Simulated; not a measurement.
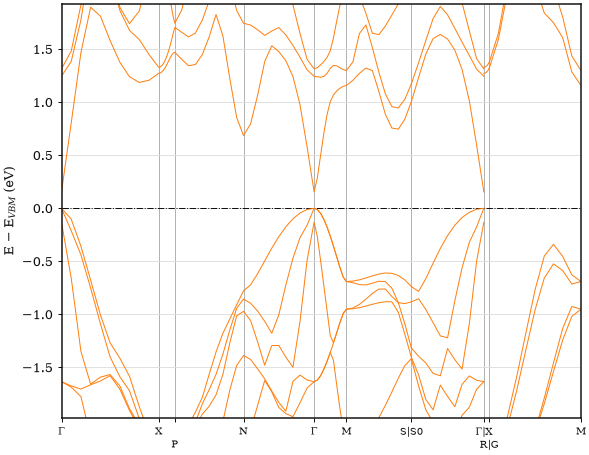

Band structure. Energies are counted from the top of the valence band.

### What lattice type does the k path imply?

A body-centred tetragonal lattice: the path Γ–X–P–N–Γ–M–S|S0–Γ|X–R|G–M runs through the special points of its Brillouin zone.

The material is AlIn$_{2}$Sb$_{3}$, space group I-4m2 (No. 119), 6 atoms in the cell; a = 10.17 Å, b = 10.17 Å, c = 10.17 Å, α = 154.21°, β = 154.21°, γ = 36.80°.

DFT, PBE, plane waves, PAW, no spin polarisation, 8×8×8 k mesh, 420 eV cutoff, Fermi-Dirac smearing of 0.02 eV.

### Is there a gap? Give its size, its kind and where the band edges lie.

A semiconductor. The gap along this path is 0.15 eV and direct: both edges lie at Γ.

### What are the direct gaps at N, Γ and M?

The direct gaps are 1.46 eV at N, 0.15 eV at Γ and 1.85 eV at M.

### How many bands meet at the valence-band top?

Two bands meet at the valence-band top at Γ: it is doubly degenerate (spin aside). The next level lies only 0.13 eV lower.

Spin-orbit coupling is left out, which matters for Sb.

Time and hardware: the PBE band structure behind this (6 atoms in its input) took 29 s of wall time on 4 threads of Arm Neoverse V1, with a peak memory of 0.94 GiB. The host was shared, so the time is rough. The program was a development build.
